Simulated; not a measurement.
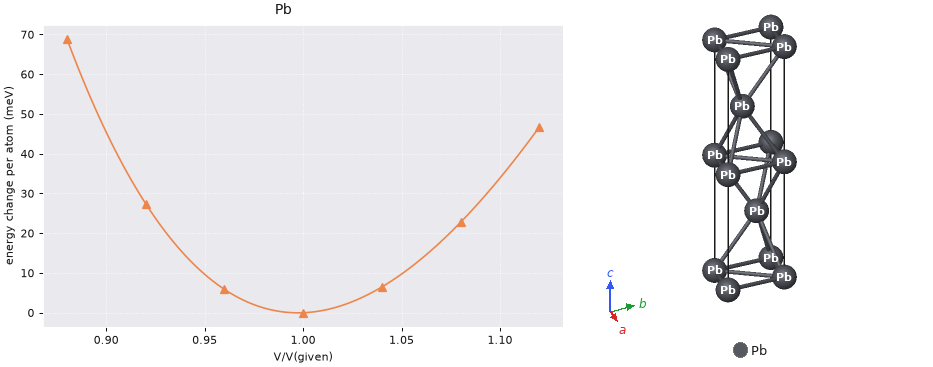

Plotted: energy change per atom against V/V(given) for Pb, space group P6_3/mmc (No. 194). The conventional cell is drawn beside the plot.

Starting cell:
```cif
data_structure
_symmetry_space_group_name_H-M 'P 1'
_symmetry_Int_Tables_number 1
_cell_length_a 3.5735
_cell_length_b 3.5735
_cell_length_c 11.5497
_cell_angle_alpha 90.000
_cell_angle_beta 90.000
_cell_angle_gamma 120.000
_cell_volume 127.73
loop_
_atom_site_label
_atom_site_type_symbol
_atom_site_fract_x
_atom_site_fract_y
_atom_site_fract_z
_atom_site_occupancy
Pb1 Pb 0.00000 0.00000 0.00000 1
Pb2 Pb 0.00000 0.00000 0.50000 1
Pb3 Pb 0.33333 0.66667 0.25000 1
Pb4 Pb 0.66667 0.33333 0.75000 1
```

Computed with an electronic-structure code: plane-wave DFT, scalar-relativistic PAW made under PBE with cores redone for the functional, no dispersion; the given relaxed cell is scaled uniformly, energy at zero smearing counts from the unscaled cell, pressure at the given Fermi-Dirac smearing is positive in compression. Level: PBE, no spin polarisation.

```json
{"setting": "wave cutoff", "value": "420 eV"}
{"setting": "smearing width", "value": "0.1 eV"}
{"setting": "k mesh", "value": "11×11×3"}
```

V(given) is 31.93 Å³/atom.

Question: What equilibrium volume and bulk modulus follow from the curve?

Answer: A third-order Birch–Murnaghan fit gives V0 = 31.85 Å³/atom, B0 = 39.1 GPa and B′ = 4.9.

Run times: 7 timed runs behind this (PBE equation of state; inputs of 4 atoms) took 10 to 13 s of wall time each (median 11 s), on one thread of Intel Xeon Platinum 8259CL (Skylake/Cascade Lake). Launch command: `dft run input.yaml --threads 1 --pin off --max-ram 3584MiB --backend cpu --events-out ev --progress --plain --runs-dir out`. The hosts were shared, so the times are rough. The program was a development build.
